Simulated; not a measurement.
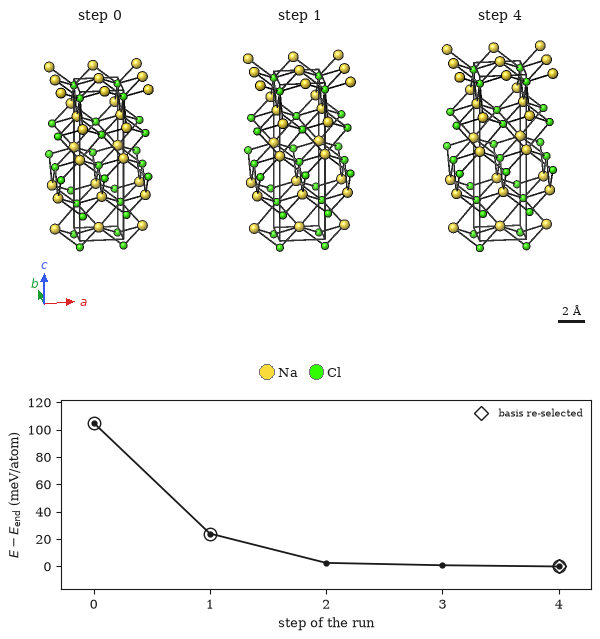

Frames of a relaxation of crystalline NaCl (a generated structure, set up in I4_1md) (coarse preliminary run), marked on the history of the run. The picture is a ball-and-stick view of the conventional cell (2 times the calculation's cell), seen from a free direction. Lengths and directions refer to the drawn axes.

The calculation used DFT PBE, scalar-relativistic, plane waves, PAW.

Input file:
```yaml
crystal:
  lattice:
    - [-1.74005791, 1.74005791, 6.16381814]
    - [1.74005791, -1.74005791, 6.16381814]
    - [1.74005791, 1.74005791, -6.16381814]
  atoms:
    - { symbol: Na, position: [0.542453, 0.542453, 0.0] }
    - { symbol: Na, position: [0.292453, 0.792453, 0.5] }
    - { symbol: Cl, position: [0.707547, 0.207547, 0.5] }
    - { symbol: Cl, position: [0.957547, 0.957547, 0.0] }
basis:
  ecutwfc: 420
kpoints:
  mp_grid: { grid: [8, 8, 8] }
hamiltonian:
  xc: pbe
scf:
  occupations: { method: gaussian, width: 0.1 }
  lower_state_search: "off"
output:
  forces: true
  stress: true
  eigenvalues: true
relax:
  adjacent_minimum: "off"
  f_tol: 0.04
  max_steps: 70
  cell: { stress_tol: 0.4 }
```

Run as
```bash
dft run input.yaml --threads 1 --pin off --max-ram 2560MiB --backend cpu --events-out ev --progress --plain --runs-dir out
```

### Describe the path.

The energy falls by 105 meV per atom in 3 accepted moves (4 points after the start). The largest force component goes from 0.014 to 0.0039 eV/Å. The pressure goes from 8.72 to −0.05 GPa. The SCF was repeated once at an unchanged geometry on a basis and grid sized afresh for the cell, which shifted the energy by 0.9 meV per atom at most. The largest moves relative to the cell, 0.012 Å, are those of Na1, Na2, Cl3 and Cl4. Na2 goes along +c. By element the largest moves are Na 0.012 Å, Cl 0.012 Å. Cell: a = b 3.480 → 3.710 Å (+6.6 %), c 12.328 → 13.608 Å (+10.4 %). Volume +25.5 %. Among the contacts that change: Na1–Cl3 2.678 → 2.896 Å, Na1–Cl4 2.674 → 2.876 Å. Bond angles that change, for instance: Cl3–Na2–Cl3 133.9° → 131.6°, Na1–Cl4–Na1 133.9° → 131.6°. The space group stays I4_1md (No. 109). Energy changes below include the shifts from bases selected anew. From step 0 to 1: volume +11.9 %, energy −81.1 meV per atom. From step 1 to 4: volume +12.1 %, energy −24.1 meV per atom.

```json
{"step": "0", "E − E(0), meV/atom": "0.00", "largest force component, eV/Å": "0.0143", "pressure, GPa": "8.72", "volume, Å³/atom": "18.663", "note": ""}
{"step": "1", "E − E(0), meV/atom": "-81.05", "largest force component, eV/Å": "0.0115", "pressure, GPa": "3.34", "volume, Å³/atom": "20.886", "note": ""}
{"step": "2", "E − E(0), meV/atom": "-102.52", "largest force component, eV/Å": "0.0031", "pressure, GPa": "0.83", "volume, Å³/atom": "22.563", "note": ""}
{"step": "3", "E − E(0), meV/atom": "-104.26", "largest force component, eV/Å": "0.0039", "pressure, GPa": "-0.15", "volume, Å³/atom": "23.416", "note": ""}
{"step": "4", "E − E(0), meV/atom": "-105.15", "largest force component, eV/Å": "0.0039", "pressure, GPa": "-0.05", "volume, Å³/atom": "23.416", "note": "same geometry, new basis"}
```

Cost: the PBE cell relaxation behind this (4 atoms in its input) needed 51 s (wall time) on one thread of Arm Neoverse V1, with a peak memory of 0.39 GiB. The host was shared, so the time is rough. The program was a development build.
